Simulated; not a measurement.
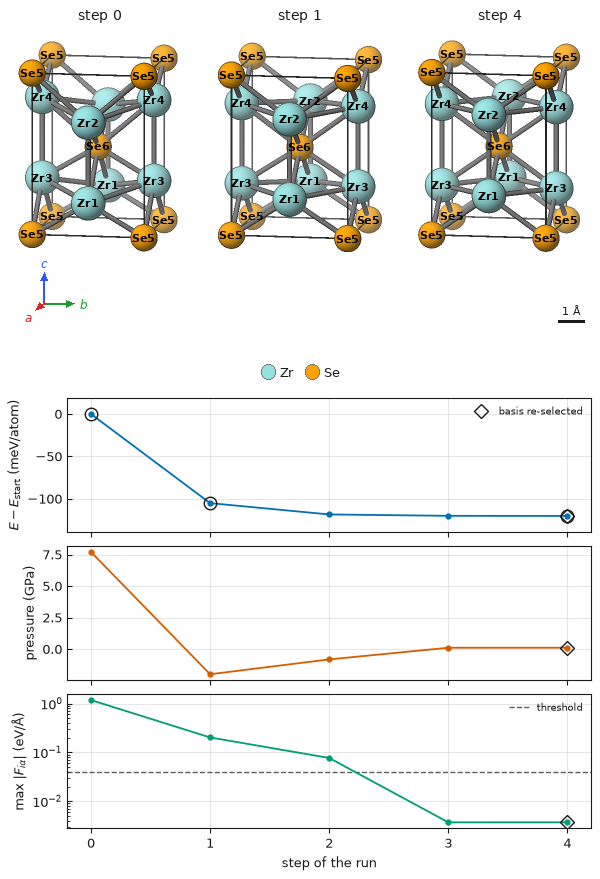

Frames of a relaxation of a crystal of Zr2Se (built on the tetragonal zirconia_137 type) (coarse preliminary run), marked on the history of the run. The picture is a ball-and-stick view of the cell of the calculation, seen slightly off an axis.

Case: anti-tetragonal zirconia type (P4_2/nmc, No. 137).

Computed with DFT PBE, scalar-relativistic, plane waves, PAW. Set-up: plane-wave cutoff 420 eV; k-point mesh 4 × 4 × 4; occupations gaussian; smearing width 0.1 eV; no spin polarisation; cell and atoms relaxed; force threshold 0.04 eV/Å; at most 70 steps.

Question: What happens along the run?

Answer: The largest moves relative to the cell, 0.30 Å, are those of Zr1, Zr2, Zr3 and Zr4. Zr3 goes along −c. Se stays in place. Cell: a = b 4.431 → 4.522 Å (+2.1 %), c 6.379 → 6.418 Å (+0.6 %). Volume +4.8 %. Among the contacts that change: Zr1–Se5 2.566 → 2.772 Å, Zr1–Se6 2.915 → 2.774 Å, Zr1–Zr2 3.189 → 3.209 Å, Zr1–Zr3 3.190 → 3.198 Å. The space group (tolerance 0.01 Å) goes from P4_2/nmc (No. 137) to I4/mmm (No. 139). After 3 accepted moves (4 points after the start) the energy has fallen by 120 meV per atom. Largest force component: 1.2 eV/Å at the start, 0.0037 eV/Å at the end. The pressure goes from 7.71 to 0.11 GPa. The SCF was repeated once at an unchanged geometry on a basis and grid sized afresh for the cell, which shifted the energy by 0.1 meV per atom at most. The run took 37 s on 1 thread of Intel(R) Xeon(R) Platinum 8375C CPU @ 2.90GHz (Ice Lake) (shared host), peak memory 0.49 GiB. Energy changes below include the shifts from bases selected anew. From step 0 to 1: Zr atoms move most (0.20 Å), volume +7.2 %, energy −105 meV per atom. From step 1 to 4: Zr atoms move most (0.10 Å), volume −2.3 %, energy −15.1 meV per atom.
